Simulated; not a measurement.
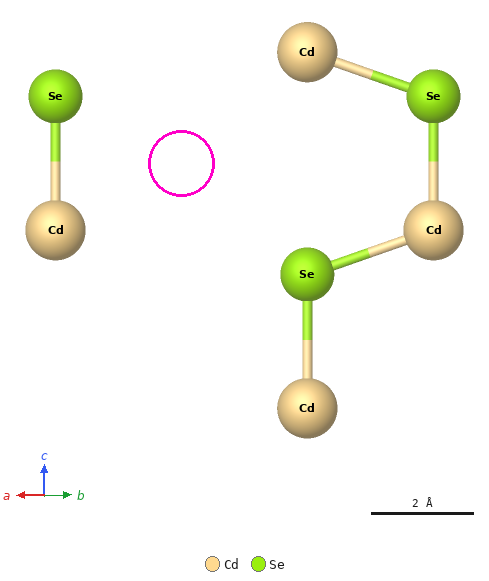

Perfect CdSe. Style: ball-and-stick. Shown: the atoms within 5.4 Å of one point, in a slice 4.2 Å thick across the line of sight, along [110].

Theory: DFT, PBEsol, PAW, plane waves. (plane-wave cutoff 420 eV; k-point mesh 1 × 1 × 1; mesh shifted by (0.25, 0.25, 0.25); collinear spin) Fermi-Dirac smearing of 0.01 eV. A uniform background neutralises the charged cell. The axes drawn are those of the host's conventional cell.

An extra selenium atom is put between the host's atoms (an interstitial) at the ringed place, in charge state +1. The supercell has 96 sites, and the atoms are relaxed at the host's cell.

Q: How do the neighbours respond?

A: The Se atom starts at a place that has, in the undisturbed host, about 6 Cd at 2.81 to 3.32 Å, 6 Se at 2.81 to 3.31 Å around it and ends with 6 Cd at 2.87 to 3.40 Å, 6 Se at 2.97 to 3.32 Å. Of the host's atoms, a cadmium atom moves furthest from its site, by 0.18 Å. The Se atom itself moves about 0.06 Å from where it was put, the exact value depending on how a shift of the host is counted. The cell's net moment is 3.00 μB.

The relaxed defect, seen from the same direction:

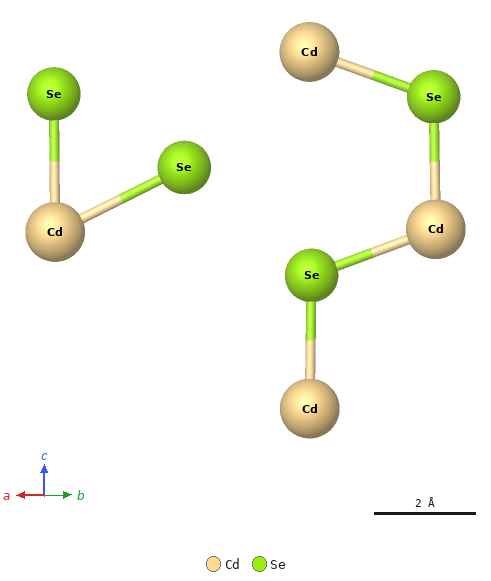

Limits of the set-up: the cell is charged, on a uniform background, and energies carry no finite-size correction.

Timing: the PBEsol relaxation behind this (97 atoms in its input) needed 14 s of wall time on one NVIDIA GB200 GPU, with 8 threads of Arm Neoverse V2. Command: `dft run in.yaml --threads 8 --pin off --max-ram 118750MiB --runs-dir r --events-out ev --progress --plain --backend cuda --devices 0, --max-vram 170GiB`. The machine was shared with other jobs. The program was a development build.
